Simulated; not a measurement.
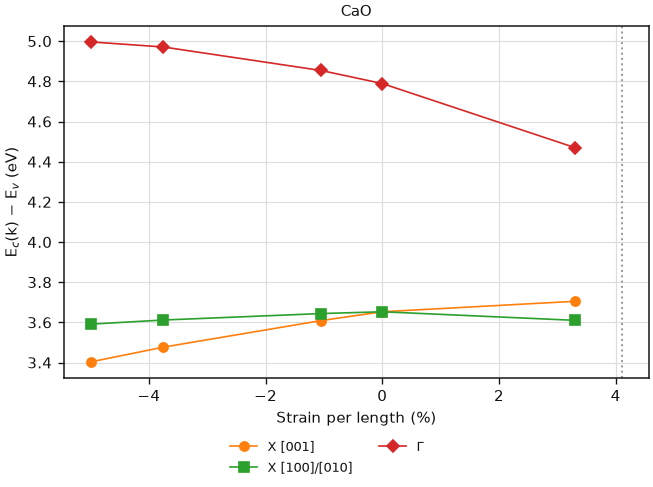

Lowest conduction level at each named k point, counted from the valence-band top at Γ. One run is left out (dotted line).

System: rocksalt CaO, space group Fm-3m, 2 atoms in the primitive cell, relaxed with r2SCAN; unstrained, cubic a = 4.795 Å. The cell is strained along z with the other two lengths held; symmetry fixes the atoms. Points keep the names of the unstrained cell; those that the strain makes unlike carry their directions on the cubic axes x, y, z. Level of theory: PBE, built-in PAW set, no spin polarisation, no spin-orbit coupling, 10×10×10 k mesh, 420 eV cutoff.

```csv
strain,X [001] (eV),X [100]/[010] (eV),Γ (eV)
−5 %,3.40,3.59,5.00
−3.75 %,3.48,3.61,4.97
−1.05 %,3.61,3.64,4.85
0 %,3.65,3.65,4.79
+3.31 %,3.71,3.61,4.47
```

Q: Estimate the values at +4.11 %.

A: Fits through the other points give 3.71 eV at X [001], 3.59 eV at X [100]/[010] and 4.37 eV at Γ (parabolas). The run itself gives 3.72, 3.60 and 4.39 eV, within 0.02 eV of the estimates.

Q: How does the strain split the X points of the conduction band?

A: Unstrained, the X points are equivalent. At −5 % the lowest conduction level is 3.40 eV at X [001] and 3.59 eV at X [100]/[010] above the valence top, a splitting of 0.19 eV, or 38 meV for each 1 % of strain on average.

The strain splits the threefold valence top at Γ, and levels count from its highest part. LDA, GGA and most meta-GGA functionals understate gaps.

Cost: 6 timed runs behind this (PBE single point; inputs of 2 atoms) took 0.55 to 2.4 s of wall time each (median 1.1 s), on 2 to 4 threads of Intel Xeon at 2.5 GHz (Skylake/Cascade Lake), where recorded. Launch command of the longest: `dft run input.yaml --threads 4 --pin off --max-ram 3686MiB --backend cpu --events-out ev --progress --plain --runs-dir out`. Some hosts were shared with other jobs. The program was a development build.
